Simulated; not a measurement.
Al3InAs4

```yaml
crystal:
  lattice:
    - [5.83549, 0.00000, 0.00000]
    - [0.00000, 5.83549, 0.00000]
    - [0.00000, 0.00000, 5.83549]
  atoms:
    - { symbol: Al, position: [0.50000, 0.00000, 0.00000] }
    - { symbol: Al, position: [0.00000, 0.00000, 0.50000] }
    - { symbol: Al, position: [0.00000, 0.50000, 0.00000] }
    - { symbol: In, position: [0.50000, 0.50000, 0.50000] }
    - { symbol: As, position: [0.76063, 0.23937, 0.76063] }
    - { symbol: As, position: [0.76063, 0.76063, 0.23937] }
    - { symbol: As, position: [0.23937, 0.23937, 0.23937] }
    - { symbol: As, position: [0.23937, 0.76063, 0.76063] }
```

Space group P-43m; a structure generated by program, which may or may not match a known phase.

Theory: DFT r2SCAN, scalar-relativistic, plane waves, PAW.

Q: Predict the valence pseudo-density and electron localisation function between the atoms.

A: Al–As (2.49 Å): the density is about 0.46 e/Å³ at the midpoint; the ELF peaks at about 0.95 between the atoms; a covalent bond.
In–As (2.63 Å): the density is about 0.41 e/Å³ at the midpoint; the ELF is about 0.60 at the midpoint.
Bader's partition of the density gives Al +2.04, In +0.83 and As −1.74 e.

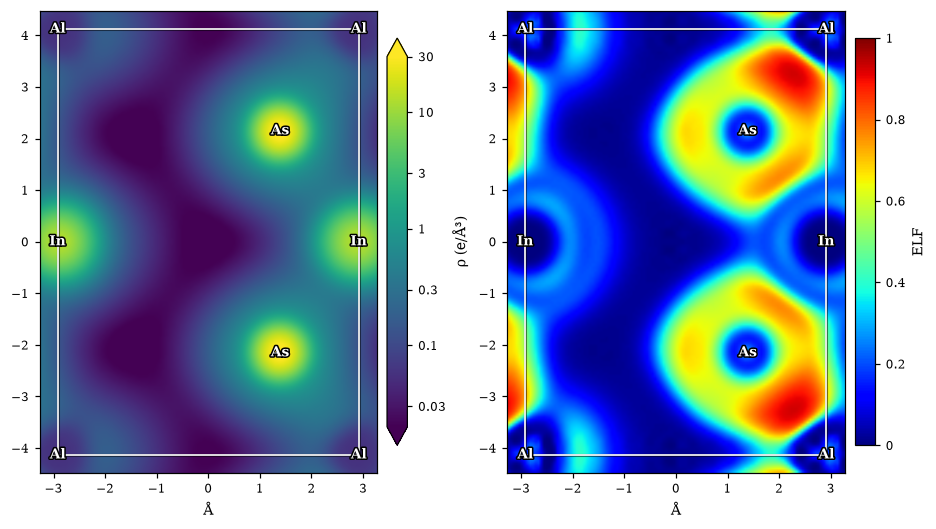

Computed valence pseudo-density and electron localisation function on the (011̄) plane of the conventional cell, in this order. 

Core electrons are frozen (PAW), and the valence fields are smoothed inside the atomic spheres.

Run time: the r2SCAN single point behind this (8 atoms in its input) took 60 s of wall time on 4 threads of Intel Xeon Platinum 8375C (Ice Lake), with a peak memory of 1.5 GiB. Launch command: `dft run input.yaml --threads 4 --pin off --max-ram 8192MiB --backend cpu --events-out ev --progress --plain --runs-dir out`. The host was shared with other jobs. The program was a development build.
